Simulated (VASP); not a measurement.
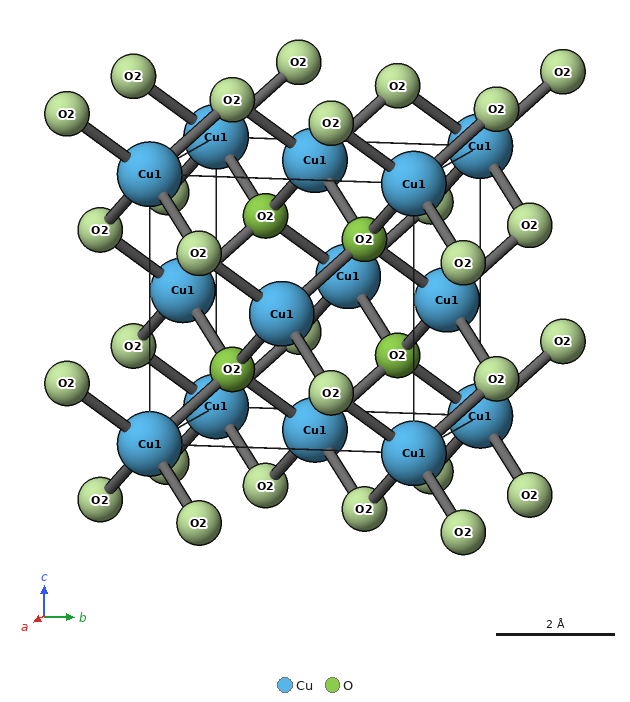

**Figure 1.** The input geometry (ball-and-stick view of the cell 4 times as large as that of the calculation, set on its symmetry axes, seen slightly off an axis; neighbours outside the cell are drawn fainter; atoms are numbered from 1 in the order of the input). Near neighbours in the crystal (not all of them lie inside the picture): Cu has 4 O at 2.02 Å; O has 4 Cu at 2.02 Å.

# ELF calculation, with input and output: CuO

CuO (F-43m, 2 atoms in the cell), computed with Kohn-Sham DFT of a periodic cell, PBE, VASP PAW PBE potentials, recommended, no spin polarisation (VASP 6.6.1).

The structure was built on a prototype by a generator; it need not be a known phase.

### OSZICAR
```
N       E                     dE             d eps       ncg     rms          rms(c)
DAV:   1     0.115533979054E+03    0.11553E+03   -0.85345E+03  1156   0.199E+03
DAV:   2    -0.966215031098E+00   -0.11650E+03   -0.10629E+03  1148   0.334E+02
DAV:   3    -0.123348015709E+02   -0.11369E+02   -0.10804E+02  1412   0.118E+02
DAV:   4    -0.125666331054E+02   -0.23183E+00   -0.23047E+00  1236   0.168E+01
DAV:   5    -0.125709692921E+02   -0.43362E-02   -0.43357E-02  1388   0.223E+00    0.120E+01
DAV:   6    -0.117051273770E+02    0.86584E+00   -0.30606E+01  1512   0.154E+02    0.108E+01
DAV:   7    -0.947391580428E+01    0.22312E+01   -0.89763E+00  1508   0.120E+02    0.159E+00
DAV:   8    -0.951623277539E+01   -0.42317E-01   -0.68361E-01  1144   0.849E+00    0.994E-01
DAV:   9    -0.950091449031E+01    0.15318E-01   -0.74687E-02  1916   0.709E+00    0.529E-01
DAV:  10    -0.949658333859E+01    0.43312E-02   -0.11287E-02  1736   0.240E+00    0.305E-01
DAV:  11    -0.949625175021E+01    0.33159E-03   -0.74392E-03  1708   0.117E+00    0.874E-02
DAV:  12    -0.949616439737E+01    0.87353E-04   -0.22484E-04  1260   0.205E-01    0.578E-02
DAV:  13    -0.949612720084E+01    0.37197E-04   -0.36331E-04  1732   0.296E-01    0.191E-02
DAV:  14    -0.949612815274E+01   -0.95190E-06   -0.16478E-05  1552   0.890E-02    0.158E-02
DAV:  15    -0.949612618863E+01    0.19641E-05   -0.54149E-06  1716   0.286E-02    0.462E-03
DAV:  16    -0.949612594554E+01    0.24309E-06   -0.85495E-07   664   0.161E-02
   1 F= -.94961259E+01 E0= -.94956714E+01  d E =-.909044E-03
```

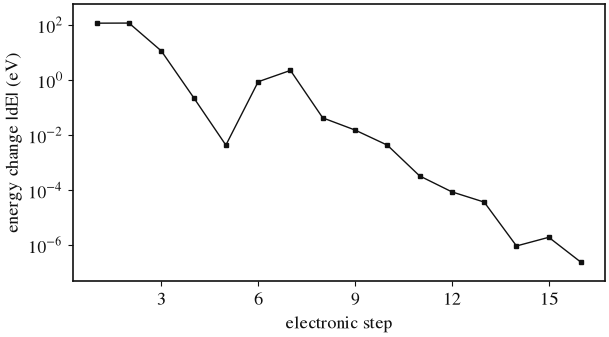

**Figure 2.** Convergence of the self-consistent field: energy change |dE| against the electronic step. It takes 16 electronic steps. The density is held fixed in the first few steps, and dE rises again when its update begins.

### Parts of OUTCAR
```
SYSTEM = CuO
   PREC = Accurate
   ENCUT = 520
   EDIFF = 1E-6
   ISMEAR = 0
   LREAL = .False.
   LASPH = .True.
   NELM = 80
   ISIF = 2
   GGA = PE

 ion  position               nearest neighbor table
   1  0.000  0.000  0.000-   2 2.02   2 2.02   2 2.02   2 2.02
   2  0.250  0.250  0.250-   1 2.02   1 2.02   1 2.02   1 2.02

  LATTYP: Found a face centered cubic cell.
 ALAT       =     4.6545054600

  Lattice vectors:

 A1 = (   0.0000000000,   2.3272527300,   2.3272527300)
 A2 = (   2.3272527300,   0.0000000000,   2.3272527300)
 A3 = (   2.3272527300,   2.3272527300,   0.0000000000)

Analysis of symmetry for initial positions (statically):
=====================================================================
 Subroutine PRICEL returns:
 Original cell was already a primitive cell.

 Routine SETGRP: Setting up the symmetry group for a
 face centered cubic supercell.

 Subroutine GETGRP returns: Found 24 space group operations
 (whereof 24 operations were pure point group operations)
 out of a pool of 48 trial point group operations.

The static configuration has the point symmetry T_d .

Analysis of symmetry for dynamics (positions and initial velocities):
=====================================================================
 Subroutine PRICEL returns:
 Original cell was already a primitive cell.

 Routine SETGRP: Setting up the symmetry group for a
 face centered cubic supercell.

 Subroutine GETGRP returns: Found 24 space group operations
 (whereof 24 operations were pure point group operations)
 out of a pool of 48 trial point group operations.

The dynamic configuration has the point symmetry T_d .

 Subroutine INISYM returns: Found 24 space group operations
 (whereof 24 operations are pure point group operations),
 and found     1 'primitive' translations

----------------------------------------------------------------------------------------

                                     Primitive cell

  volume of cell :      25.2093

  direct lattice vectors                    reciprocal lattice vectors
     0.000000000  2.327252730  2.327252730    -0.214845596  0.214845596  0.214845596
     2.327252730  0.000000000  2.327252730     0.214845596 -0.214845596  0.214845596
     2.327252730  2.327252730  0.000000000     0.214845596  0.214845596 -0.214845596

  length of vectors
     3.291232374  3.291232374  3.291232374     0.372123488  0.372123488  0.372123488

  position of ions in fractional coordinates (direct lattice)
     0.000000000  0.000000000  0.000000000
     0.250000000  0.250000000  0.250000000

  ion indices of the primitive-cell ions
   primitive index   ion index
                 1           1
                 2           2

----------------------------------------------------------------------------------------

 KPOINTS: regular mesh

Automatic generation of k-mesh.
 Grid dimensions read from file:
 generate k-points for:   10   10   10

 Generating k-lattice:

  Cartesian coordinates                     Fractional coordinates (reciprocal lattice)
    -0.021484560  0.021484560  0.021484560     0.100000000  0.000000000  0.000000000
     0.021484560 -0.021484560  0.021484560     0.000000000  0.100000000  0.000000000
     0.021484560  0.021484560 -0.021484560     0.000000000  0.000000000  0.100000000

  Length of vectors
     0.037212349  0.037212349  0.037212349

  Shift w.r.t. Gamma in fractional coordinates (k-lattice)
     0.000000000  0.000000000  0.000000000

 Subroutine IBZKPT returns following result:
 ===========================================

 Found     47 irreducible k-points:

 Following reciprocal coordinates:
            Coordinates               Weight
  0.000000  0.000000  0.000000      1.000000
  0.100000  0.000000  0.000000      8.000000
  0.200000  0.000000  0.000000      8.000000
  0.300000  0.000000  0.000000      8.000000
  0.400000  0.000000  0.000000      8.000000
  0.500000  0.000000  0.000000      4.000000
  0.100000  0.100000  0.000000      6.000000
  0.200000  0.100000  0.000000     24.000000
  0.300000  0.100000  0.000000     24.000000
  0.400000  0.100000  0.000000     24.000000
  0.500000  0.100000  0.000000     24.000000
 -0.400000  0.100000  0.000000     24.000000
 -0.300000  0.100000  0.000000     24.000000
 -0.200000  0.100000  0.000000     24.000000
 -0.100000  0.100000  0.000000     12.000000
  0.200000  0.200000  0.000000      6.000000
  0.300000  0.200000  0.000000     24.000000
  0.400000  0.200000  0.000000     24.000000
  0.500000  0.200000  0.000000     24.000000
 -0.400000  0.200000  0.000000     24.000000
 -0.300000  0.200000  0.000000     24.000000
 -0.200000  0.200000  0.000000     12.000000
  0.300000  0.300000  0.000000      6.000000
  0.400000  0.300000  0.000000     24.000000
 [... further k-points ...]
   k-points           NKPTS =     47   k-points in BZ     NKDIM =     47   number of bands    NBANDS=     12
   number of dos      NEDOS =    301   number of ions     NIONS =      2
   total plane-waves  NPLWV =  13824
   dimension x,y,z NGX =    24 NGY =   24 NGZ =   24
   dimension x,y,z NGXF=    48 NGYF=   48 NGZF=   48
   ions per type =               1   1
   NGX,Y,Z   is equivalent  to a cutoff of  12.12, 12.12, 12.12 a.u.
   NGXF,Y,Z  is equivalent  to a cutoff of  24.25, 24.25, 24.25 a.u.
 SYSTEM =  CuO
   PREC   = accura    normal or accurate (medium, high low for compatibility)
   ISTART =      0    job   : 0-new  1-cont  2-samecut
   ICHARG =      2    charge: 1-file 2-atom 10-const
   ISPIN  =      1    spin polarized calculation?
   LNONCOLLINEAR =      F non collinear calculations
   LSORBIT =      F    spin-orbit coupling
   LASPH  =      T    aspherical Exc in radial PAW
   ENCUT  =  520.0 eV  38.22 Ry    6.18 a.u.   6.12  6.12  6.12*2*pi/ulx,y,z
   NELM   =     80;   NELMIN=  2; NELMDL= -5     # of ELM steps
   EDIFF  = 0.1E-05   stopping-criterion for ELM
   LREAL  =      F    real-space projection
   EDIFFG = 0.1E-04   stopping-criterion for IOM
   NSW    =      0    number of steps for IOM
   IBRION =     -1    ionic relax: 0-MD 1-quasi-New 2-CG
   NFREE  =      0    steps in history (QN), initial steepest desc. (CG)
   ISIF   =      2    stress and relaxation
   ISYM   =      2    0-nonsym 1-usesym 2-fastsym
   POTIM  = 0.5000    time-step for ionic-motion
   TEBEG  =    0.0;   TEEND  =   0.0 temperature during run
   PSTRESS=    0.0 pullay stress
   NELECT =      17.0000    total number of electrons
   NUPDOWN=      -1.0000    fix difference up-down
   EMIN   =  10.00;   EMAX   =-10.00  energy-range for DOS
   EFERMI =   0.00;   METHOD = LEGACY
   ISMEAR =     0;   SIGMA  =   0.02  broadening in eV -4-tet -1-fermi 0-gaus
   EFERMI_NEDOS =   21; number of points for ismear=-14 and -15
   IALGO  =     38    algorithm
   IMIX   =      4    mixing-type and parameters
     AMIX     =   0.40;   BMIX     =  1.00
     AMIX_MAG =   1.60;   BMIX_MAG =  1.00
  volume/ion in A,a.u.               =      12.60        85.06
  Fermi-wavevector in a.u.,A,eV,Ry     =   1.435614  2.712916 28.041426  2.060987
  Thomas-Fermi vector in A             =   2.554893
   LORBIT       =      0    0 simple, 1 ext, 2 COOP (PROOUT), +10 PAW based schemes
   GGA     = PE    functional components
   LHFCALC =     F    Hartree Fock is set to
   AEXX    =    0.0000 exact exchange contribution
   IVDW    =     0    specifies the selected vdW correction
   LEPSILON=     F    determine dielectric tensor
   LRPA    =     F    only Hartree local field effects (RPA)
 non-spin polarized calculation
 Gauss-broadening in eV      SIGMA  =   0.02
  energy-cutoff  :      520.00
  volume of cell :       25.21
 maximum number of plane-waves:       700
   NGX = 13   NGY = 13   NGZ = 13

 number of electron      16.9999985 magnetization

 Free energy of the ion-electron system (eV)
  ---------------------------------------------------
  ext. energy  EPLUGINS =         0.00000000
  ---------------------------------------------------
  free energy    TOTEN  =        -9.49612595 eV

  energy without entropy =       -9.49521690  energy(sigma->0) =       -9.49567142

 E-fermi :   3.0486     XC(G=0): -10.5759     alpha+bet : -9.2596

 val. band max:        3.0480331204   @ k =   0.3000   0.2000   0.1000
 cond. band min:       3.0596305815   @ k =   0.5000   0.0000   0.0000
 fundamental gap:      0.0115974611
 Fermi energy:         3.0486369668

 k-point     1 :       0.0000    0.0000    0.0000
  band No.  band energies     occupation
      1     -15.2068      2.00000
      2      -1.2921      2.00000
      3      -1.2921      2.00000
      4      -1.2921      2.00000
      5       1.2349      2.00000
      6       1.2349      2.00000
      7       3.7810      0.00000
      8       3.7811      0.00000
      9       3.7811      0.00000
     10       3.9611      0.00000
     11      16.9177      0.00000
     12      16.9177      0.00000

 k-point     2 :       0.1000    0.0000    0.0000
  band No.  band energies     occupation
      1     -15.1581      2.00000
      2      -1.4381      2.00000
      3      -1.2648      2.00000
      4      -1.2648      2.00000
      5       1.2266      2.00000
      6       1.2266      2.00000
      7       3.2882      0.00000
      8       3.7233      0.00000
      9       3.7233      0.00000
     10       4.6505      0.00000
     11      16.0380      0.00000
     12      16.9918      0.00000

 k-point     3 :       0.2000    0.0000    0.0000
  band No.  band energies     occupation
      1     -15.0269      2.00000
      2      -1.7550      2.00000
      3      -1.1958      2.00000
      4      -1.1958      2.00000
      5       1.2182      2.00000
      6       1.2182      2.00000
      7       2.7093      2.00000
      8       3.5647      0.00000
      9       3.5647      0.00000
     10       5.7193      0.00000
     11      14.3554      0.00000
     12      17.0680      0.00000

 k-point     4 :       0.3000    0.0000    0.0000
  band No.  band energies     occupation
      1     -14.8604      2.00000
      2      -2.0496      2.00000
      3      -1.1177      2.00000
      4      -1.1176      2.00000
      5       1.2410      2.00000
      6       1.2410      2.00000
      7       2.0987      2.00000
      8       3.3477      0.00000
      9       3.3477      0.00000
     10       6.9706      0.00000
     11      12.7338      0.00000
     12      16.9298      0.00000

 k-point     5 :       0.4000    0.0000    0.0000
  band No.  band energies     occupation
      1     -14.7216      2.00000
      2      -2.2250      2.00000
      3      -1.0621      2.00000
      4      -1.0621      2.00000
      5       1.2971      2.00000
      6       1.2971      2.00000
      7       1.6036      2.00000
      8       3.1460      0.00000
      9       3.1460      0.00000
     10       8.1931      0.00000
     11      11.4035      0.00000
     12      16.6883      0.00000

 [... the levels of 18 k-points are left out ...]

 k-point    24 :       0.4000    0.3000    0.0000
  band No.  band energies     occupation
      1     -14.6451      2.00000
      2      -2.2446      2.00000
      3      -0.8958      2.00000
      4      -0.8516      2.00000
      5       1.0060      2.00000
      6       1.3829      2.00000
      7       2.0524      2.00000
      8       2.4995      2.00000
      9       2.5454      2.00000
     10       8.2408      0.00000
     11      12.8851      0.00000
     12      14.6960      0.00000

 [... further k-points ...]

------------------------ aborting loop because EDIFF is reached ----------------------------------------

  FORCE on cell =-STRESS in cart. coord.  units (eV):
  Direction    XX          YY          ZZ          XY          YZ          ZX
  --------------------------------------------------------------------------------------
  -------------------------------------------------------------------------------------
  Total       -1.4463518     -1.4463518     -1.4463518      0.0000000      0.0000000      0.0000000
  in kB      -91.9229372    -91.9229372    -91.9229372      0.0000000      0.0000000      0.0000000
  external PRESSURE =     -91.9229372 kB  Pullay stress =       0.0000000 kB

 VOLUME and BASIS-vectors are now :
 -----------------------------------------------------------------------------
  energy-cutoff  :      520.00
  volume of cell :       25.21
      direct lattice vectors                 reciprocal lattice vectors
     0.000000000  2.327252730  2.327252730    -0.214845596  0.214845596  0.214845596
     2.327252730  0.000000000  2.327252730     0.214845596 -0.214845596  0.214845596
     2.327252730  2.327252730  0.000000000     0.214845596  0.214845596 -0.214845596

 POSITION                                       TOTAL-FORCE (eV/Angst)
 -----------------------------------------------------------------------------------
      0.00000      0.00000      0.00000         0.000000      0.000000      0.000000
      1.16363      1.16363      1.16363        -0.000000     -0.000000     -0.000000
 -----------------------------------------------------------------------------------
    total drift:                               -0.000000     -0.000000     -0.000001

  FREE ENERGIE OF THE ION-ELECTRON SYSTEM (eV)
  ---------------------------------------------------
  free  energy   TOTEN  =        -9.4961259455 eV

  energy  without entropy=       -9.4952169014  energy(sigma->0) =       -9.49567142
```

### CONTCAR
```
CuO
   1.00000000000000
     0.0000000000000000    2.3272527300000001    2.3272527300000001
     2.3272527300000001    0.0000000000000000    2.3272527300000001
     2.3272527300000001    2.3272527300000001    0.0000000000000000
  Cu              O
     1     1
Direct
     0.0000000000000000    0.0000000000000000    0.0000000000000000
     0.2500000000000000    0.2500000000000000    0.2500000000000000

  0.00000000E+00  0.00000000E+00  0.00000000E+00
  0.00000000E+00  0.00000000E+00  0.00000000E+00
```

The run was set up as follows.

### INCAR
```
SYSTEM = CuO
PREC = Accurate ; ENCUT = 520
EDIFF = 1E-6 ; ISMEAR = 0
SIGMA = 0.02 ; LREAL = .False.
LASPH = .True. ; NELM = 80
ALGO = Normal ; ISIF = 2
LWAVE = .False. ; LCHARG = .True.
GGA = PE ; LELF = .True.
```

### KPOINTS
```
regular mesh
0
Gamma
  10 10 10
  0 0 0
```

### POSCAR
```
CuO
1.0
    0.0000000000      2.3272527300      2.3272527300
    2.3272527300      0.0000000000      2.3272527300
    2.3272527300      2.3272527300      0.0000000000
Cu O
1 1
Direct
    0.0000000000      0.0000000000      0.0000000000
    0.2500000000      0.2500000000      0.2500000000
```

Launch command:
```bash
cat potpaw_PBE.64/Cu/POTCAR potpaw_PBE.64/O/POTCAR > POTCAR
mpirun -np 1 vasp_std > vasp.out
```

### Results in brief

| quantity | value |
| --- | --- |
| outcome | converged |
| space group (tolerance 0.01 Å) | F-43m (216) |
| electrons treated | 17 |
| free energy | −9.4961 eV |
| Fermi energy of the self-consistent step | 3.049 eV |
| gap on the k-point mesh | none (metallic) |
| pressure | −9.19 GPa |
| largest force (length of the vector) | under 0.001 eV/Å |
| hardware | 1 thread of Intel Xeon @ 2.50GHz (Skylake/Cascade Lake), 96 GiB of memory available, shared host |
| wall time | 17 s |
| peak memory | 0.14 GiB |

The run has no spin polarisation, so a magnetic state may lie lower. The cell is under a tension of 9.2 GPa at this level, so it is not at its volume of zero pressure.
